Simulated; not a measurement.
## InSb: a changed input and its effect

System: InSb (4 atoms in the cell).
Method of run 1: DFT PBE, scalar-relativistic, plane waves, PAW, no spin polarisation.

The structure was built on a prototype by a generator; it need not be a known phase. Text and figures count atoms from 1; the logs count them from 0 in places.

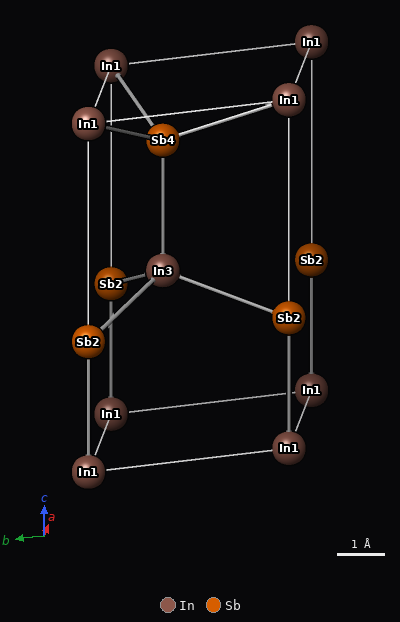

The structure (ball-and-stick view of the cell of the calculation, seen at an oblique angle; atoms are numbered from 1 in the order of the input). Near neighbours in the crystal (not all of them lie inside the picture): In has 4 Sb at 2.87 to 2.88 Å; Sb has 4 In at 2.87 to 2.88 Å.

### Input, run 1
```yaml
crystal:
  lattice:
    - [4.6799296546, 2.949e-07, 0.0]
    - [-2.3399650827, 4.0529378213, 0.0]
    - [0.0, 0.0, 7.7012554911]
  atoms:
    - { symbol: In, position: [0.0, 0.0, 0.0003847003] }
    - { symbol: Sb, position: [0.0, 0.0, 0.3746152997] }
    - { symbol: In, position: [0.3333333333, 0.6666666667, 0.5003847003] }
    - { symbol: Sb, position: [0.3333333333, 0.6666666667, 0.8746152997] }
basis:
  ecutwfc: 420
kpoints:
  mp_grid: { grid: [21, 21, 12] }
hamiltonian:
  xc: pbe
scf:
  occupations: { method: gaussian, width: 0.1 }
output:
  forces: true
  stress: true
  eigenvalues: true
```

Command:
```bash
dft run input.yaml --threads 1 --pin off --max-ram 2560MiB --backend cpu --events-out ev --progress --plain --runs-dir out
```

Hardware: 1 thread of Arm Neoverse N1, 60 GiB of memory available, shared host.

### Output, shortened to warnings, some set-up lines, iterations and results (run 1)
```
Basis set: ecut = 420 eV, 2839 PW (Γ), exchange–correlation on 64×64×108 points (8 copies of the dense FFT grid, shifted against one another)
Symmetry: 12 space group operations
k-points: 336 of 5292 (time reversal used)
Initial density: superposition of atomic densities (neutral atoms: chi_scale 0, normalization atom), corrected by the library's trained network
[...]
SCF iter   1: F=—  HF=-24165.139071 eV  |F-HF|=—  |Δ(HF+E_count)|=         —  Δρ=1.49e-3  dr2=7.54e-3  ethr=1.77e-3  ⟨swp⟩=6.5  Hψ=47966  notcnv=0
SCF iter   2: F=—  HF=-24165.133508 eV  |F-HF|=—  |Δ(HF+E_count)|=   5.56e-3  Δρ=8.52e-4  dr2=1.89e-3  ethr=1.35e-5  ⟨swp⟩=2.0  Hψ=20058  notcnv=0
SCF iter   3: F=—  HF=-24165.133447 eV  |F-HF|=—  |Δ(HF+E_count)|=   6.11e-5  Δρ=3.21e-4  dr2=1.72e-4  ethr=3.38e-6  ⟨swp⟩=2.0  Hψ=17016  notcnv=0  defer=1
SCF iter   4: F=—  HF=-24165.133510 eV  |F-HF|=—  |Δ(HF+E_count)|=   6.32e-5  Δρ=1.52e-4  dr2=4.08e-5  ethr=3.07e-7  ⟨swp⟩=3.0  Hψ=17480  notcnv=0  defer=2
SCF iter   5: F=—  HF=-24165.133547 eV  |F-HF|=—  |Δ(HF+E_count)|=   3.69e-5  Δρ=6.37e-5  dr2=4.13e-6  ethr=7.29e-8  ⟨swp⟩=2.0  Hψ=17020  notcnv=0  defer=2
SCF iter   6: F=—  HF=-24165.133547 eV  |F-HF|=—  |Δ(HF+E_count)|=   3.07e-7  Δρ=9.23e-6  dr2=1.02e-7  ethr=7.38e-9  ⟨swp⟩=2.0  Hψ=17016  notcnv=0  defer=2
SCF iter   7: F=-24165.133547 eV  HF=-24165.133547 eV  |F-HF|=4.94e-9  |Δ(HF+E_count)|=   1.55e-7  Δρ=2.93e-6  dr2=9.77e-9  ethr=1.79e-10  ⟨swp⟩=8.9  Hψ=48788  notcnv=0
SCF 1 converged in 7 iterations: F = -24165.133547 eV  dr2 = 9.77e-9
SCF converged after 7 iterations
Free energy (F): -24165.133547 eV
Harris-Foulkes:  -24165.133547 eV  (|F-HF|=4.94e-9)
Internal energy: -24165.133461 eV  (E = F + TS)
E sigma→0 (E₀):  -24165.133504 eV
Entropy (-TS):   -0.000085 eV (-0.021 meV/atom)
Fermi energy:    6.653606 eV
--- Per-component energies (eV) ---
  E_band       = -562.342012
  E_kinetic    = 898.263428
  E_local      = -6591.999782  (includes V_loc(G=0)·N_el)
  E_nonlocal   = 1459.466562
  E_hartree    = 2830.135873
  E_xc         = -705.993293
  E_vxc        = -389.111111  (∫ρ·V_xc dr)
  E_paw        = -17462.379613  (= ΣΔE_a)
  E_vpaw       = -1599.240032  (= ΣTr[D̂ρ^β])
  E_aug_tail   = 0.000048  (compensation charges beyond the density's cutoff)
  E_ewald      = -4592.626685
  E_smearing   = -0.000085  (= −TS)
  E_closure    = 0.000000  (closes the sum)
  Σ components = -24165.133547   (vs F -24165.133547, Δ=0.00e0)
--- Forces (eV/Å), atoms counted from 1 ---
  atom   1  In     0.00000000     0.00000000    -0.00182055
  atom   2  Sb     0.00000000     0.00000000     0.00182749
  atom   3  In    -0.00000000    -0.00000000    -0.00182055
  atom   4  Sb    -0.00000000    -0.00000000     0.00182749
  max |Σ_I F_I| component: 1.39e-5 eV/Å
--- Stress (GPa, compression-positive) ---
       -0.014180       0.000000      -0.000000
        0.000000      -0.014180      -0.000000
       -0.000000       0.000000      -0.014314
  P = ⅓ Tr σ = -0.0142 GPa (-0.142 kbar)
```

For run 2 the input was changed thus:
```diff
-    - [4.6799296546, 2.949e-07, 0.0]
-    - [-2.3399650827, 4.0529378213, 0.0]
-    - [0.0, 0.0, 7.7012554911]
+    - [4.580779, 0.0, 0.0]
+    - [-2.29039, 3.967071, 0.0]
+    - [0.0, 0.0, 7.480381]
-    - { symbol: In, position: [0.0, 0.0, 0.0003847003] }
-    - { symbol: Sb, position: [0.0, 0.0, 0.3746152997] }
-    - { symbol: In, position: [0.3333333333, 0.6666666667, 0.5003847003] }
-    - { symbol: Sb, position: [0.3333333333, 0.6666666667, 0.8746152997] }
+    - { symbol: In, position: [0.0, 0.0, 0.0] }
+    - { symbol: Sb, position: [0.0, 0.0, 0.375] }
+    - { symbol: In, position: [0.33333333, 0.66666667, 0.5] }
+    - { symbol: Sb, position: [0.33333333, 0.66666667, 0.875] }
-  mp_grid: { grid: [21, 21, 12] }
+  mp_grid: { grid: [6, 6, 4] }
```

How does run 2 compare with run 1?

With the same functional and potentials, run 2 lies 28.6 meV per atom higher (other lines of the input change too). The pressure goes from −0.01 to 3.19 GPa. The volume per atom goes from 36.52 to 33.98 Å³. The SCF takes 6 iterations against 7. The irreducible k-points go from 336 to 21. The plane waves at Γ go from 2839 to 2671. On the same kind of shared host run 2 took about 0.058 times as long.

### Output, shortened to warnings, some set-up lines, iterations and results (run 2)
```
Basis set: ecut = 420 eV, 2671 PW (Γ), exchange–correlation on 64×64×100 points (8 copies of the dense FFT grid, shifted against one another)
Symmetry: 12 space group operations
k-points: 21 of 144 (time reversal used)
Initial density: superposition of atomic densities (neutral atoms: chi_scale 0, normalization atom), corrected by the library's trained network
[...]
SCF iter   1: F=—  HF=-24165.024735 eV  |F-HF|=—  |Δ(HF+E_count)|=         —  Δρ=1.52e-3  dr2=7.13e-3  ethr=1.77e-3  ⟨swp⟩=6.5  Hψ=3088  notcnv=0
SCF iter   2: F=—  HF=-24165.019407 eV  |F-HF|=—  |Δ(HF+E_count)|=   5.33e-3  Δρ=8.40e-4  dr2=1.73e-3  ethr=1.27e-5  ⟨swp⟩=2.0  Hψ=1252  notcnv=0
SCF iter   3: F=—  HF=-24165.019281 eV  |F-HF|=—  |Δ(HF+E_count)|=   1.26e-4  Δρ=3.00e-4  dr2=1.20e-4  ethr=3.10e-6  ⟨swp⟩=2.4  Hψ=1160  notcnv=0
SCF iter   4: F=—  HF=-24165.019316 eV  |F-HF|=—  |Δ(HF+E_count)|=   3.43e-5  Δρ=1.30e-4  dr2=2.68e-5  ethr=2.14e-7  ⟨swp⟩=2.1  Hψ=1052  notcnv=0  defer=2
SCF iter   5: F=—  HF=-24165.019342 eV  |F-HF|=—  |Δ(HF+E_count)|=   2.70e-5  Δρ=4.38e-5  dr2=2.29e-6  ethr=4.79e-8  ⟨swp⟩=2.0  Hψ=1064  notcnv=0  defer=2
SCF iter   6: F=-24165.019343 eV  HF=-24165.019343 eV  |F-HF|=2.88e-8  |Δ(HF+E_count)|=   7.26e-7  Δρ=9.07e-6  dr2=8.30e-8  ethr=1.79e-10  ⟨swp⟩=7.7  Hψ=3644  notcnv=0
SCF 1 converged in 6 iterations: F = -24165.019343 eV  dr2 = 8.30e-8
SCF converged after 6 iterations
Free energy (F): -24165.019343 eV
Harris-Foulkes:  -24165.019343 eV  (|F-HF|=2.88e-8)
Internal energy: -24165.018360 eV  (E = F + TS)
E sigma→0 (E₀):  -24165.018851 eV
Entropy (-TS):   -0.000984 eV (-0.246 meV/atom)
Fermi energy:    7.458335 eV
--- Per-component energies (eV) ---
  E_band       = -520.462110
  E_kinetic    = 902.145804
  E_local      = -6414.883396  (includes V_loc(G=0)·N_el)
  E_nonlocal   = 1460.144932
  E_hartree    = 2762.071846
  E_xc         = -707.658015
  E_vxc        = -391.437311  (∫ρ·V_xc dr)
  E_paw        = -17463.190510  (= ΣΔE_a)
  E_vpaw       = -1600.598164  (= ΣTr[D̂ρ^β])
  E_aug_tail   = 0.000048  (compensation charges beyond the density's cutoff)
  E_ewald      = -4703.649068
  E_smearing   = -0.000984  (= −TS)
  E_closure    = 0.000000  (closes the sum)
  Σ components = -24165.019343   (vs F -24165.019343, Δ=0.00e0)
--- Forces (eV/Å), atoms counted from 1 ---
  atom   1  In    -0.00000000     0.00000000    -0.00781286
  atom   2  Sb     0.00000000     0.00000000     0.00781726
  atom   3  In     0.00000000    -0.00000000    -0.00781286
  atom   4  Sb     0.00000000    -0.00000000     0.00781726
  max |Σ_I F_I| component: 8.79e-6 eV/Å
--- Stress (GPa, compression-positive) ---
        3.012737       0.000000       0.000000
        0.000000       3.012737       0.000000
        0.000000       0.000000       3.535491
  P = ⅓ Tr σ = 3.1870 GPa (31.870 kbar)
```

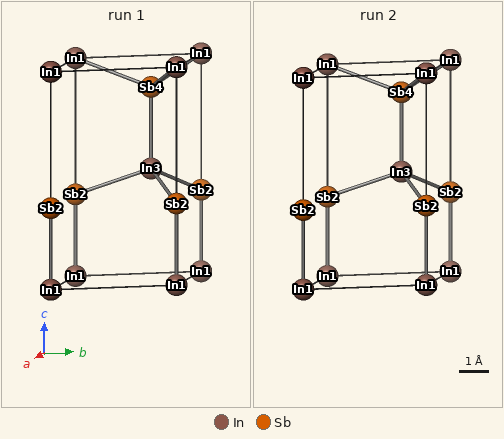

The two input geometries at one scale (ball-and-stick view of the cell of the calculation, seen slightly off an axis). The atoms keep their places relative to the cell (all moves are under 0.005 Å). The volume changes by −6.9 %, with a = b 4.680 → 4.581 Å (−2.1 %), c 7.701 → 7.480 Å (−2.9 %). Among the contacts that change: In1–Sb2 2.882 → 2.805 Å, In1–Sb4 2.870 → 2.805 Å.

### The two runs side by side

```csv
quantity,run 1,run 2
outcome,converged,converged
free energy per atom (eV),−6041.2834,−6041.2548
gap on the mesh (eV),0.00,0.00
pressure (GPa),−0.01,3.19
volume per atom (Å³),36.52,33.98
largest force (eV/Å),0.002,0.008
SCF iterations,7,6
irreducible k-points,336,21
plane waves at Γ,2839,2671
wall time (shared host),4.3 min,15 s
```
